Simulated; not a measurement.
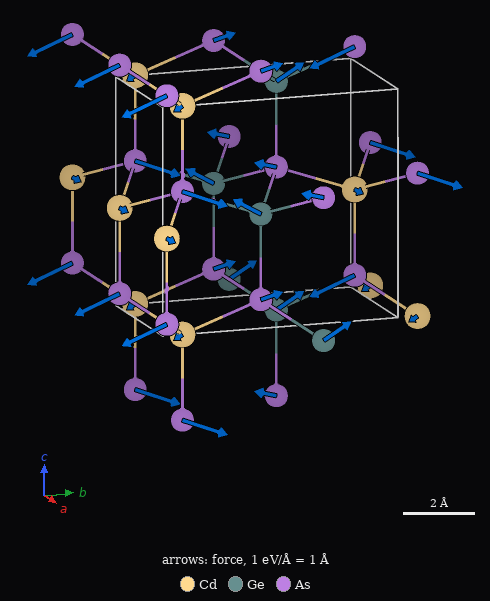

Starting geometry of crystalline CdGeAs2 (a generated structure, set up in Pmn2_1) with the computed forces as blue arrows. Style: ball-and-stick. Shown: the cell of the calculation, slightly off an axis.

Method: DFT, PBEsol, plane waves, PAW. Settings: plane-wave cutoff 420 eV; k-point mesh 6 × 4 × 4; occupations fermi dirac; smearing width 0.03 eV; no spin polarisation; cell and atoms relaxed; force threshold 0.01 eV/Å; at most 120 steps.

Q: Is this structure relaxed? If not, where do the atoms go?

A: It isn't relaxed: the largest force vector, on As atoms, is 1.50 eV/Å. The final displacements follow the starting forces only in part (cosine between the two patterns 0.61). The largest moves relative to the cell, 0.24 Å, are those of As atoms. By element the largest moves are As 0.24 Å, Cd 0.13 Å, Ge 0.10 Å. Cell: a 4.050 → 4.120 Å (+1.7 %), b 7.015 → 7.327 Å (+4.4 %), c 6.614 → 6.710 Å (+1.5 %). Volume +7.8 %. Among the contacts that change: As–Cd 2.480 → 2.683 Å, As–Ge 2.480 → 2.377 Å, As–Cd 2.480 → 2.582 Å, As–Ge 2.480 → 2.528 Å. Bond angles that change, for instance: As–Cd–As 109.5° → 103.3°, As–Ge–As 109.5° → 103.9°, Cd–As–Cd 109.5° → 104.0°. The space group stays Pmn2_1 (No. 31). The energy falls by 0.569 eV per cell of the calculation in 5 accepted moves (6 points after the start). Largest force component: 1.4 eV/Å at the start, 0.0083 eV/Å at the end. Pressure: 5.42 GPa at the start and 0.00 GPa at the end. The SCF was repeated once at an unchanged geometry on a basis and grid sized afresh for the cell, which shifted the energy by 2.7 meV per cell of the calculation at most. Cost: 100 s on 2 threads of AMD EPYC 7R13 Processor (Zen 3), with other jobs on the host, peak memory 0.9 GiB.
